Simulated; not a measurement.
## Geometry relaxation, with input and output: CoRu

CoRu (2 atoms in the cell), computed with DFT PBE, scalar-relativistic, plane waves, PAW, no spin polarisation.

The structure was made by a generator, so it may or may not be a known phase. Figures and captions count atoms from 1; the log counts them from 0 in places.

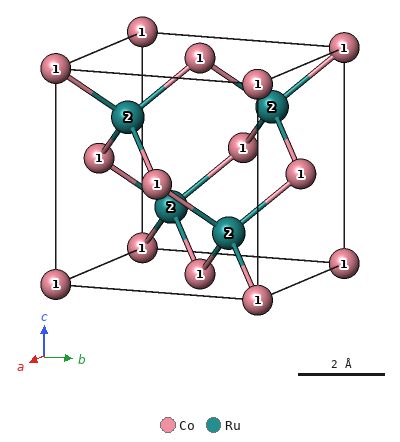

Fig. 1: The structure as given in the input (ball-and-stick view of the cell 4 times as large as that of the calculation, set on its symmetry axes, seen slightly off an axis; atoms are numbered from 1 in the order of the input).

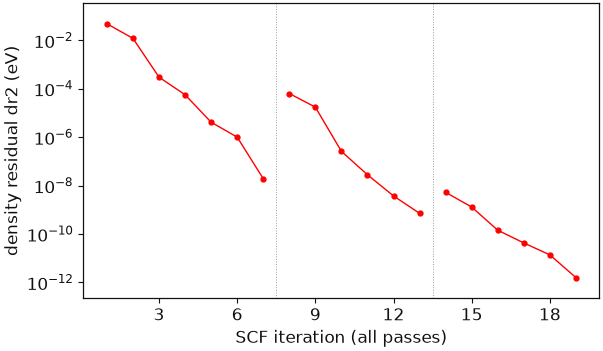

Fig. 2: Convergence of the self-consistent field: density residual dr2 against the SCF iteration. The dotted lines part the SCF passes of the relaxation: geometry steps, rejected trials and re-solves on a re-selected basis. The passes take 7, 6 and 6 iterations.

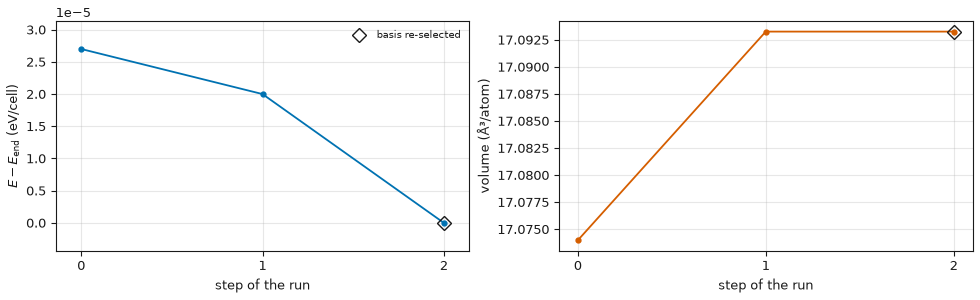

Fig. 3: Progress of the relaxation, step by step (the first geometry is step 0 here and step 1 in the log). The atoms keep their places relative to the cell (all moves are under 0.005 Å). Cell: a = b = c 5.150 → 5.152 Å (0.0 %). Volume +0.1 %. The space group stays F-43m (No. 216). After 1 geometry step the energy has fallen by next to nothing (0.0 meV per cell of the calculation). All forces vanish by symmetry, so only the cell relaxes. Pressure: 0.21 GPa at the start and 0.03 GPa at the end. A last SCF at the same geometry on a re-selected plane-wave basis shifts the energy by next to nothing (0.0 meV per cell of the calculation).

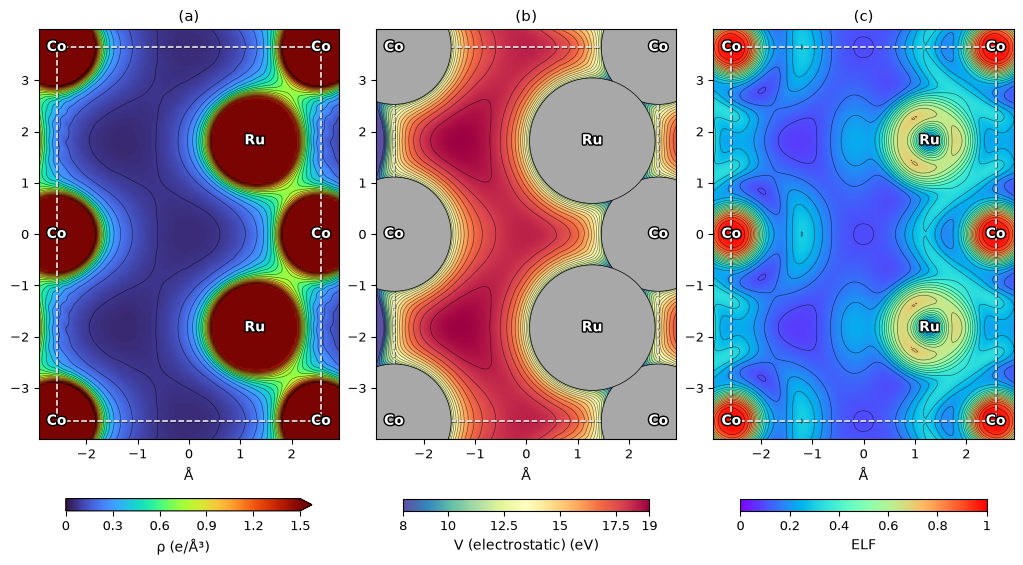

Fig. 4: (a) valence pseudo-density; (b) electrostatic potential energy of an electron; (c) electron localisation function on the (011) plane of the conventional cell. Grey discs, where drawn, cover atomic cores. Co–Ru (2.23 Å): the density is about 0.75 e/Å³ at the midpoint; the ELF is about 0.35 at the midpoint, which marks metallic bonding. Away from the nuclei the density in this plane falls to 0.05 e/Å³ at its lowest. The strong features right at Co and Ru lie inside the PAW spheres (semicore, d or f shells) and say nothing about bonding. Outside the cores the potential energy rises away from the atoms and is highest about 2.2 Å from the nearest atoms; outside the discs it spans about 10 eV, and its zero is arbitrary. The plotted fields are those of the smooth pseudo-waves, so they aren't physical inside the PAW spheres.

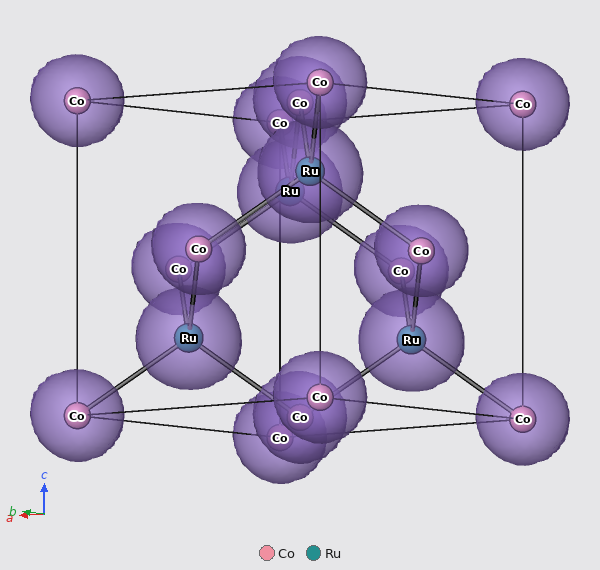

Fig. 5: Isosurface of the valence pseudo-density at 1.5 e/Å³ (purple), seen at an oblique angle. Sticks mark near contacts. The outline is the cell set on symmetry axes. At this value the density breaks into separate islands; it holds about 70 % of the electrons treated as valence (semicore included). It is pinched off along the Co–Ru (2.23 Å) contacts. On the grid the lowest density along these lines, outside the cores, is 0.73 e/Å³ (Co–Ru, 2.23 Å).

The input that produced these results follows, with the program's output.

### Input
```yaml
crystal:
  lattice:
    - [0.0, 2.5750055776, 2.5750055776]
    - [2.5750055776, 0.0, 2.5750055776]
    - [2.5750055776, 2.5750055776, 0.0]
  atoms:
    - { symbol: Co, position: [0.0, 0.0, 0.0] }
    - { symbol: Ru, position: [0.75, 0.75, 0.75] }
basis:
  ecutwfc: 420
kpoints:
  mp_grid: { grid: [18, 18, 18] }
hamiltonian:
  xc: pbe
scf:
  occupations: { method: gaussian, width: 0.1 }
output:
  forces: true
  stress: true
  eigenvalues: true
  write_density: true
  write_potential: true
  elf: true
  volumetric_format: npy
relax:
  adjacent_minimum: "off"
  f_tol: 0.01
  max_steps: 80
  cell: { stress_tol: 0.05 }
```

Run as:
```bash
dft run input.yaml --threads 1 --pin off --max-ram 2560MiB --backend cpu --events-out ev --progress --plain --runs-dir out
```

### Log
```
Engine: dft, x86_64-unknown-linux-gnu
Pseudopotentials: kind: paw
Pseudopotential: Co, paw, valence charge 17, recommended cutoff 420 eV (normal), Co.paw
Pseudopotential: Ru, paw, valence charge 16, recommended cutoff 420 eV (normal), Ru.paw
Functional definition: PBE
  parameter kappa = 0.804
  parameter beta = 0.06672455060314922
  exchange = pbe_x(kappa = kappa, mu = beta*pi^2/3)
  correlation = pbe_c(beta = beta)
Crystal: 2 atoms, lattice volume = 34.148 Å³
Basis set: ecut = 420 eV, 645 PW (Γ), exchange–correlation on 50×50×50 points (8 copies of the dense FFT grid, shifted against one another)
Bands: 21, of which v1, the nominal top of the filled ones, is band 17 counted from 1 (16 counted from 0)
Symmetry: 24 space group operations
Space group: F-43m (ITA 216), of the structure as read, at distance tolerance 3.2e-5 Å
k-points: 195 of 5832 (time reversal used)
Non-local potential: Co, projectors of the file, l = 0: 3, l = 1: 2, l = 2: 3, l = 3: 1
Non-local potential: Ru, projectors of the file, l = 0: 3, l = 1: 2, l = 2: 2, l = 3: 1
PAW form: soft (Blöchl's): semilocal exchange-correlation on the pseudo side does not see the compensation charge
PAW one-centre angular grid: Co, 590 points (default); XC on 64 Gauss nodes
PAW one-centre angular grid: Ru, 590 points (default); XC on 64 Gauss nodes
Initial density: superposition of atomic densities (neutral atoms: chi_scale 0, normalization atom), corrected by the library's trained network
Initial wavefunctions: pseudopotential atomic-orbital guess
Functional: x = pbe(κ = 0.804, μ = 0.2195149727645171), c = pbe(β = 0.06672455060314922)
SCF iter   1: F=—  HF=-11002.492711 eV  |F-HF|=—  |Δ(HF+E_count)|=         —  Δρ=1.12e-2  dr2=4.83e-2  ethr=1.77e-3  ⟨swp⟩=6.0  Hψ=17802  notcnv=0
preconditioner: auto → Kerker (q_TF=auto, 2.713 Å⁻¹)  [metal: Δε(μ)=0.057 eV  Ē_g=5.707 eV  σ=0.100 eV  W_gap=0.30  n_scr=14 (ndim 8)  ℏωp=26.2 eV  f_vac=0.007  D(μ)=1.08/eV (n_scr^D=8)]
SCF iter   2: F=—  HF=-11002.488602 eV  |F-HF|=—  |Δ(HF+E_count)|=   4.11e-3  Δρ=5.54e-3  dr2=1.20e-2  ethr=1.46e-4  ⟨swp⟩=1.1  Hψ=5670  notcnv=0
SCF iter   3: F=—  HF=-11002.488028 eV  |F-HF|=—  |Δ(HF+E_count)|=   5.73e-4  Δρ=1.01e-3  dr2=3.00e-4  ethr=3.65e-5  ⟨swp⟩=2.2  Hψ=5555  notcnv=0
SCF iter   4: F=—  HF=-11002.488126 eV  |F-HF|=—  |Δ(HF+E_count)|=   9.79e-5  Δρ=4.20e-4  dr2=5.62e-5  ethr=9.09e-7  ⟨swp⟩=2.2  Hψ=6374  notcnv=0
SCF iter   5: F=—  HF=-11002.488139 eV  |F-HF|=—  |Δ(HF+E_count)|=   1.22e-5  Δρ=1.04e-4  dr2=4.13e-6  ethr=1.70e-7  ⟨swp⟩=2.2  Hψ=5256  notcnv=0
SCF iter   6: F=—  HF=-11002.488140 eV  |F-HF|=—  |Δ(HF+E_count)|=   1.23e-6  Δρ=4.86e-5  dr2=9.98e-7  ethr=1.25e-8  ⟨swp⟩=2.3  Hψ=5739  notcnv=0
SCF iter   7: F=-11002.488140 eV  HF=-11002.488140 eV  |F-HF|=1.33e-8  |Δ(HF+E_count)|=   4.62e-8  Δρ=6.48e-6  dr2=1.92e-8  ethr=3.03e-10  ⟨swp⟩=8.0  Hψ=27076  notcnv=0
SCF 1 converged in 7 iterations: F = -11002.488140 eV  dr2 = 1.92e-8
  greatest PAW one-centre occupation: 1.000 electrons in one spin orbital (limit 2), on the Co atom at site 0 (counted from 0), in its partial waves of l = 0
relax step   1: F+E_penalty+E_count = -11002.48813979 eV  Δ(F+E_penalty+E_count) = +0.000e0 eV  max|allowed force component| = 1.619e-16 eV/Å  Δτ_max = 0.0000 Å  P = +0.210 GPa  Ω = 34.148 Å³  (7 SCF iters, dr2 threshold 1.00e-7 eV, accepted)
Crystal: 2 atoms, lattice volume = 34.187 Å³
Initial density: handed on by an earlier stage of this run
Initial wavefunctions: those handed on with the density
iter 1 solved again at ethr=1.99e-7 eV; its pass at ethr=3.10e-3 eV (dr2=6.58e-5 eV) is discarded
SCF iter   1: F=—  HF=-11002.488151 eV  |F-HF|=—  |Δ(HF+E_count)|=         —  Δρ=4.23e-4  dr2=6.32e-5  ethr=1.99e-7  ⟨swp⟩=2.0  Hψ=17480  notcnv=0
preconditioner: auto → Kerker (q_TF=auto, 2.712 Å⁻¹)  [metal: Δε(μ)=0.013 eV  Ē_g=5.704 eV  σ=0.100 eV  W_gap=0.07  n_scr=14 (ndim 8)  ℏωp=26.2 eV  f_vac=0.000  D(μ)=1.10/eV (n_scr^D=8)]
SCF iter   2: F=—  HF=-11002.488148 eV  |F-HF|=—  |Δ(HF+E_count)|=   3.64e-6  Δρ=2.09e-4  dr2=1.73e-5  ethr=1.92e-7  ⟨swp⟩=1.0  Hψ=4095  notcnv=0
SCF iter   3: F=—  HF=-11002.488147 eV  |F-HF|=—  |Δ(HF+E_count)|=   1.27e-6  Δρ=2.52e-5  dr2=2.58e-7  ethr=5.25e-8  ⟨swp⟩=1.0  Hψ=4095  notcnv=0
iter 4 did not close the SCF: its close was put off for the readings that it lacked (scf_convergence_deferred on its scf_iter line)
SCF iter   4: F=-11002.488147 eV  HF=-11002.488147 eV  |F-HF|=8.22e-9  |Δ(HF+E_count)|=   2.40e-8  Δρ=1.23e-5  dr2=2.77e-8  ethr=7.83e-10  ⟨swp⟩=2.6  Hψ=6524  notcnv=0
iter 5 did not close the SCF: its close was put off for the readings that it lacked (scf_convergence_deferred on its scf_iter line)
SCF iter   5: F=-11002.488147 eV  HF=-11002.488147 eV  |F-HF|=1.98e-9  |Δ(HF+E_count)|=   2.16e-9  Δρ=2.94e-6  dr2=3.71e-9  ethr=8.39e-11  ⟨swp⟩=1.6  Hψ=4545  notcnv=0
SCF iter   6: F=-11002.488147 eV  HF=-11002.488147 eV  |F-HF|=3.02e-10  |Δ(HF+E_count)|=  8.73e-11  Δρ=1.19e-6  dr2=7.08e-10  ethr=1.12e-11  ⟨swp⟩=5.5  Hψ=21978  notcnv=0
SCF 2 converged in 6 iterations: F = -11002.488147 eV  dr2 = 7.08e-10
relax step   2: F+E_penalty+E_count = -11002.48814661 eV  Δ(F+E_penalty+E_count) = -6.816e-6 eV  max|allowed force component| = 1.110e-16 eV/Å  Δτ_max = 0.0000 Å  P = +0.033 GPa  Ω = 34.187 Å³  energy of the carried Pulay correction = -2.250e-5 eV  (6 SCF iters, dr2 threshold 1.10e-7 eV, accepted)
Initial wavefunctions: pseudopotential atomic-orbital guess (no wavefunctions were taken with the density)
iter 1 solved again at ethr=2.26e-7 eV; its pass at ethr=3.10e-3 eV (dr2=7.45e-5 eV) is discarded
SCF iter   1: F=—  HF=-11002.488169 eV  |F-HF|=—  |Δ(HF+E_count)|=         —  Δρ=6.02e-6  dr2=5.22e-9  ethr=2.26e-7  ⟨swp⟩=3.1  Hψ=28739  notcnv=0
eigensolver tolerance schedule: the retry pair's looser diagonalisation over-reported the residual by 14268.01 of it (diagonalisation noise at an unbounded share of the residual, at the tolerance the schedule requests for it); recorded, not acted on — ethr = c·dr2/N_el stays at c = 1.0e-1
SCF iter   2: F=—  HF=-11002.488167 eV  |F-HF|=—  |Δ(HF+E_count)|=   2.00e-6  Δρ=3.10e-6  dr2=1.29e-9  ethr=1.58e-11  ⟨swp⟩=2.9  Hψ=10187  notcnv=0
SCF iter   3: F=—  HF=-11002.488167 eV  |F-HF|=—  |Δ(HF+E_count)|=  2.93e-10  Δρ=5.79e-7  dr2=1.42e-10  ethr=3.91e-12  ⟨swp⟩=2.0  Hψ=7312  notcnv=0
SCF iter   4: F=—  HF=-11002.488167 eV  |F-HF|=—  |Δ(HF+E_count)|=  5.46e-12  Δρ=2.91e-7  dr2=4.24e-11  ethr=1.00e-12  ⟨swp⟩=1.0  Hψ=4095  notcnv=0
iter 5 did not close the SCF: its close was put off for the readings that it lacked (scf_convergence_deferred on its scf_iter line)
SCF iter   5: F=-11002.488167 eV  HF=-11002.488167 eV  |F-HF|=1.27e-11  |Δ(HF+E_count)|=  1.27e-11  Δρ=1.89e-7  dr2=1.36e-11  ethr=1.00e-12  ⟨swp⟩=1.0  Hψ=4095  notcnv=0
SCF iter   6: F=-11002.488167 eV  HF=-11002.488167 eV  |F-HF|=1.82e-12  |Δ(HF+E_count)|=    0.00e0  Δρ=8.69e-8  dr2=1.57e-12  ethr=1.00e-12  ⟨swp⟩=4.0  Hψ=17040  notcnv=0
SCF 3 converged in 6 iterations: F = -11002.488167 eV  dr2 = 1.57e-12
relax step   3: F+E_penalty+E_count = -11002.48816653 eV  Δ(F+E_penalty+E_count) = -1.992e-5 eV  max|allowed force component| = 1.087e-16 eV/Å  Δτ_max = 0.0000 Å  P = +0.034 GPa  Ω = 34.187 Å³  stress off target by 3.39e-2 GPa  SCF on the basis re-selected at this cell (its energy is not comparable with the rows above)  (6 SCF iters)
basis re-selected at this cell: Δ(F+E_penalty+E_count) = -1.992e-5 eV, ΔP = +0.001 GPa vs the last step (what re-selecting the basis moved, of the pressure what is left beyond the Pulay correction that the steps carried, after the strain that the cell walked since its last selection, with what the two solves' SCF thresholds leave and, on support functions, any second-order correction that the steps lacked; it is no measure of the basis error at this ecutwfc). This SCF's stress stands 3.39e-2 GPa from its target on what of the cell is left free (relax.cell.stress_tol is 5.00e-2 GPa) and its largest allowed force component is 1.09e-16 eV/Å (relax.f_tol is 1.00e-2 eV/Å): within both
SCF converged after 6 iterations
Free energy (F): -11002.488167 eV
Harris-Foulkes:  -11002.488167 eV  (|F-HF|=1.82e-12)
Internal energy: -11002.482655 eV  (E = F + TS)
E sigma→0 (E₀):  -11002.485411 eV
Entropy (-TS):   -0.005511 eV (-2.756 meV/atom)
Fermi energy:    13.907349 eV
--- Per-component energies (eV) ---
  E_band       = -527.754486
  E_kinetic    = 972.382385
  E_local      = -5550.984489  (includes V_loc(G=0)·N_el)
  E_nonlocal   = 799.533242
  E_hartree    = 2205.051449
  E_xc         = -347.889092
  E_vxc        = -442.048026  (∫ρ·V_xc dr)
  E_paw        = -4978.925269  (= ΣΔE_a)
  E_vpaw       = -716.740489  (= ΣTr[D̂ρ^β])
  E_aug_tail   = -0.000114  (compensation charges beyond the density's cutoff)
  E_ewald      = -4101.650767
  E_smearing   = -0.005511  (= −TS)
  E_closure    = -0.000000  (closes the sum)
  Σ components = -11002.488167   (vs F -11002.488167, Δ=0.00e0)
--- Forces (eV/Å), atoms counted from 1 ---
  atom   1  Co    -0.00000000    -0.00000000    -0.00000000
  atom   2  Ru    -0.00000000     0.00000000     0.00000000
  max |Σ_I F_I| component: 1.06e-16 eV/Å
--- Stress (GPa, compression-positive) ---
        0.033919      -0.000000      -0.000000
       -0.000000       0.033919       0.000000
       -0.000000       0.000000       0.033919
  P = ⅓ Tr σ = 0.0339 GPa (0.339 kbar)
--- Band table (eV; the first three rows and the last of 195) ---
  k-point 0: bands = ["-81.3468", "-58.7290", "-44.6560", "-44.6560", "-44.6560", "-28.7471", "-28.7471", "-28.7471", "7.6817", "10.4808", "10.4808", "10.7529", "10.7529", "10.7529", "13.0133", "13.0133", "13.0133", "14.8884", "14.8884", "26.7101", "26.9830"]
  k-point 1: bands = ["-81.3468", "-58.7291", "-44.6560", "-44.6560", "-44.6558", "-28.7480", "-28.7471", "-28.7471", "7.7422", "10.4311", "10.4311", "10.7528", "10.8219", "10.8219", "12.9788", "13.0079", "13.0079", "14.8858", "14.8858", "26.1162", "26.7407"]
  k-point 2: bands = ["-81.3468", "-58.7292", "-44.6562", "-44.6562", "-44.6554", "-28.7508", "-28.7471", "-28.7471", "7.9203", "10.3527", "10.3527", "10.7552", "10.9520", "10.9520", "12.8806", "12.9978", "12.9978", "14.8778", "14.8778", "24.7176", "26.5788"]
  k-point 194: bands = ["-81.3463", "-58.7305", "-44.6609", "-44.6600", "-44.6452", "-28.7754", "-28.7591", "-28.7493", "9.7281", "9.7416", "10.8474", "11.4297", "11.8543", "12.0348", "12.2592", "12.5774", "14.8754", "15.2517", "16.8994", "17.0511", "17.6055"]
--- Relaxed structure (2 steps of the walk, 2 accepted, 1 SCFs on fresh bases) ---
  F+E_penalty+E_count = -11002.48816653 eV   max|allowed force component| = 1.087e-16 eV/Å   (the final SCF, on the basis selected at the relaxed cell)
  cell:  # Å, volume = 34.1865 Å³
    - [1.2738430082238975e-34, 2.5759752020227946, 2.5759752020227946]
    - [2.5759752020227946, 8.359594741469329e-36, 2.5759752020227946]
    - [2.5759752020227946, 2.5759752020227946, 1.3574389556385907e-34]
  atoms:
    - { symbol: Co, position: [-7.732529649775175e-35, 8.511625836150509e-35, 8.94012873865694e-35] }
    - { symbol: Ru, position: [0.7500000000000001, 0.7500000000000001, 0.7500000000000001] }
```

### Trajectory as extended XYZ (Å, eV, eV/Å), 3 frames, from step=1 to step=3
```
2
Lattice="0.0000 2.5750 2.5750 2.5750 0.0000 2.5750 2.5750 2.5750 0.0000" Properties=species:S:1:pos:R:3:forces:R:3 step=1 energy=-11002.48814 pressure_GPa=0.21
Co    0.0000    0.0000    0.0000    0.0000   0.0000   0.0000
Ru    3.8625    3.8625    3.8625    0.0000   0.0000   0.0000
2
Lattice="0.0000 2.5760 2.5760 2.5760 0.0000 2.5760 2.5760 2.5760 0.0000" Properties=species:S:1:pos:R:3:forces:R:3 step=2 energy=-11002.48815 pressure_GPa=0.03
Co    0.0000    0.0000    0.0000    0.0000   0.0000   0.0000
Ru    3.8640    3.8640    3.8640    0.0000   0.0000   0.0000
2
Lattice="0.0000 2.5760 2.5760 2.5760 0.0000 2.5760 2.5760 2.5760 0.0000" Properties=species:S:1:pos:R:3:forces:R:3 step=3 energy=-11002.48817 pressure_GPa=0.03
Co    0.0000    0.0000    0.0000    0.0000   0.0000   0.0000
Ru    3.8640    3.8640    3.8640    0.0000   0.0000   0.0000
```

### Key numbers

| quantity | value |
| --- | --- |
| outcome | converged |
| space group (tolerance 0.01 Å) | F-43m (216) |
| electrons treated | 33 |
| free energy | −11002.4882 eV |
| Fermi energy | 13.907 eV |
| gap on the k-point mesh | none (metallic) |
| pressure | 0.03 GPa |
| final volume | 34.19 Å³ |
| largest force (length of the vector) at the end | under 0.001 eV/Å |
| final cell | a = 3.643 Å, b = 3.643 Å, c = 3.643 Å, α = 60.00°, β = 60.00°, γ = 60.00° |
| hardware | 1 thread of Intel Xeon @ 2.50GHz (Skylake/Cascade Lake), 189 GiB of memory available, shared host |
| wall time | 1.8 min |
| peak memory | 0.48 GiB |

### Notes

The run has no spin polarisation, so a magnetic state may lie lower.
